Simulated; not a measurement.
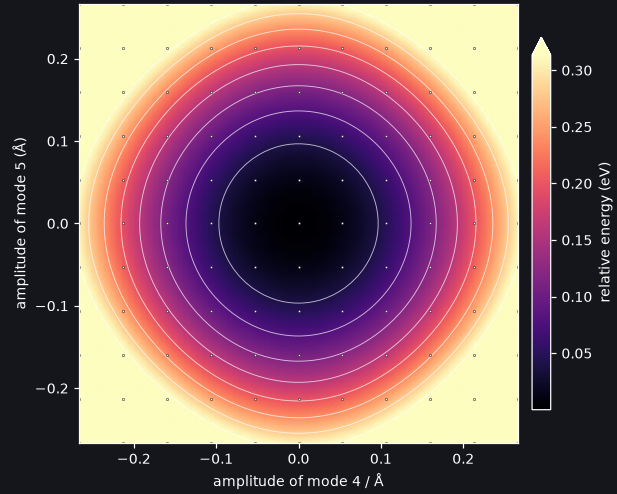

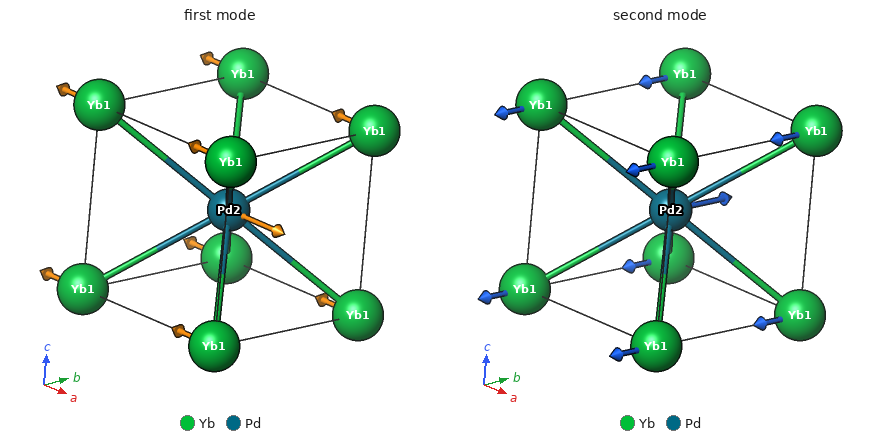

Energy landscape of YbPd (Pm-3m, No. 221; 2 atoms in the cell). 
- The energy is mapped over two normal modes frozen in (zone-centre modes of the 2-atom cell of this scan).
- First axis: amplitude of mode 4 (116 cm⁻¹), largest displacement. Second axis: amplitude of mode 5 (116 cm⁻¹), largest displacement.
- Nothing is relaxed (the cell and all other modes fixed).
- The grid has 11 × 11 points; 21 points were computed and 100 follow by symmetry.
- Points are written as (first, second).
- Energies are in eV per cell, from the lowest grid point.
- Level of theory: DFT PBEsol, scalar-relativistic, plane waves, PAW. Settings: cutoff 420 eV, k-mesh 14×14×14, gaussian smearing 0.15 eV, no spin polarisation.

The picture shows a smooth colour map with a few white contour lines, dots at the grid points, one colour for all values above the top of the scale. Between grid points the surface is interpolated. The second picture is the structure at the lowest point

### What does the map say about the system?

The lowest grid point is at (0.000 Å, 0.000 Å). It is the only kind of minimum in the scanned range. The highest grid point, (−0.266 Å, −0.266 Å), lies 0.741 eV above the lowest.

The values on the grid:

```csv
"second ↓, first →",−0.266,−0.213,−0.160,−0.106,−0.053,0.000,0.053,0.106,0.160,0.213,0.266
0.266,0.741,0.583,0.461,0.374,0.323,0.305,0.323,0.374,0.461,0.583,0.741
0.213,0.583,0.443,0.334,0.257,0.210,0.195,0.210,0.257,0.334,0.443,0.583
0.160,0.461,0.334,0.235,0.165,0.123,0.109,0.123,0.165,0.235,0.334,0.461
0.106,0.374,0.257,0.165,0.100,0.061,0.048,0.061,0.100,0.165,0.257,0.374
0.053,0.323,0.210,0.123,0.061,0.024,0.012,0.024,0.061,0.123,0.210,0.323
0.000,0.305,0.195,0.109,0.048,0.012,0.000,0.012,0.048,0.109,0.195,0.305
−0.053,0.323,0.210,0.123,0.061,0.024,0.012,0.024,0.061,0.123,0.210,0.323
−0.106,0.374,0.257,0.165,0.100,0.061,0.048,0.061,0.100,0.165,0.257,0.374
−0.160,0.461,0.334,0.235,0.165,0.123,0.109,0.123,0.165,0.235,0.334,0.461
−0.213,0.583,0.443,0.334,0.257,0.210,0.195,0.210,0.257,0.334,0.443,0.583
−0.266,0.741,0.583,0.461,0.374,0.323,0.305,0.323,0.374,0.461,0.583,0.741
```

Each point was launched as `dft run input.yaml --threads 2 --pin off --max-ram 5120MiB --backend cpu --events-out ev --progress --plain --runs-dir out`. The whole map (21 points run) took 14 min on 2 threads of Arm Neoverse V1, with other jobs on the host.
